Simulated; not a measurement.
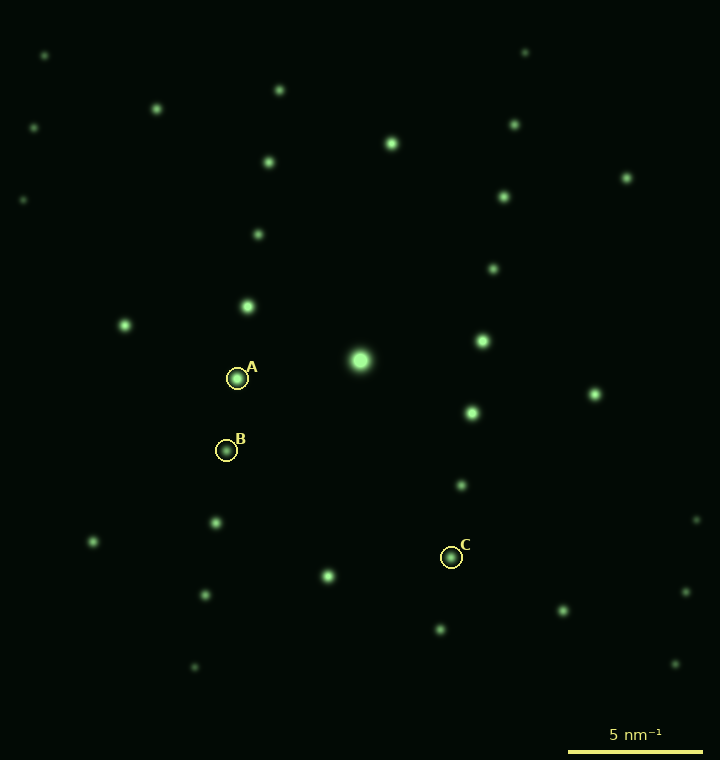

Computed electron diffraction pattern, 200 kV, single scattering only, B = 0.5 Å². The zone axis points towards the electron source and the pattern is seen from the source side.

The sample is Ru, space group P6/mmm (No. 191), a = 4.224 Å, c = 2.651 Å (hexagonal axes). Structure: coordinates from a relaxation with DFT, PBEsol, plane waves (420 eV) with PAW, scalar-relativistic; the starting structure was generated, so it need not be a known form of this composition.

```
Ru
1.0
     4.22371    0.00000    0.00000
    -2.11186    3.65784    0.00000
     0.00000    0.00000    2.65077
Ru
3
Direct
  0.00000 0.00000 0.00000
  0.33333 0.66667 0.50000
  0.66667 0.33333 0.50000
```

Spot A is indexed -1 0 1 and spot B -1 -1 1.

Question: Index the other marked spot.

Answer: C = −4A + 3B = 1 -3 -1 (d = 1.226 Å).

Question: Find the zone axis.

Answer: The cross product of A and B is parallel to [101]; every spot obeys hu + kv + lw = 0.

Question: What are the spacings of A and B and the angle between them?

Answer: d(A) = 2.146 Å, d(B) = 1.652 Å, and the angle is 25.6°.

Time and hardware: the PBEsol relaxation behind this (3 atoms in its input) took 14 s (wall time) on 2 threads of Arm Neoverse V1. The host was shared, so the time is rough. The program was a development build.
